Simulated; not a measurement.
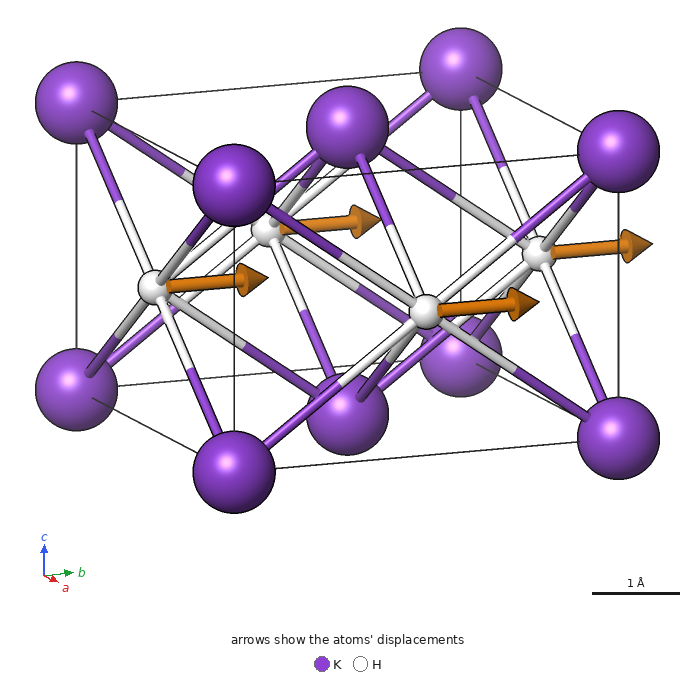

The lowest optical mode of a crystal of KH (a generated structure), space group Cmmm (No. 65), at the zone centre. Displacements are drawn as orange arrows; their common scale and sign are arbitrary. A ball-and-stick model of the conventional cell (2 times the calculation's cell), seen slightly off an axis. Lengths and directions refer to the drawn axes.

Computed with DFT PBE, scalar-relativistic, plane waves, PAW. Set-up: plane-wave cutoff 420 eV; k-point mesh 8 × 8 × 8; occupations fixed; no spin polarisation.

Frequencies are those without the non-analytic (LO–TO) term.

**Is this crystal at a minimum with respect to the drawn distortion?**

Yes: this softest mode has a real frequency, and so have all others here. That speaks for this wave vector alone: the rest of the zone isn't judged here. This is the B₂u mode at 45.2 meV, the lowest optical level, infrared-active by symmetry. The K atoms hardly move; the H sublattice moves as a whole against them, along b; it stretches short H–K bonds (2.96 Å); the kinetic energy is shared as H 97 %, K 3 %. Its infrared intensity is 25 (D/Å)²/amu.

The PBE phonon run behind this took 4.7 min on one thread of Intel Xeon 6975P-C (Granite Rapids), with a peak memory of 0.84 GiB. Launch command: `dft run input.yaml --threads 1 --pin off --max-ram 2560MiB --backend cpu --events-out ev --progress --plain --runs-dir out`. The host was shared with other jobs. The program was a development build.
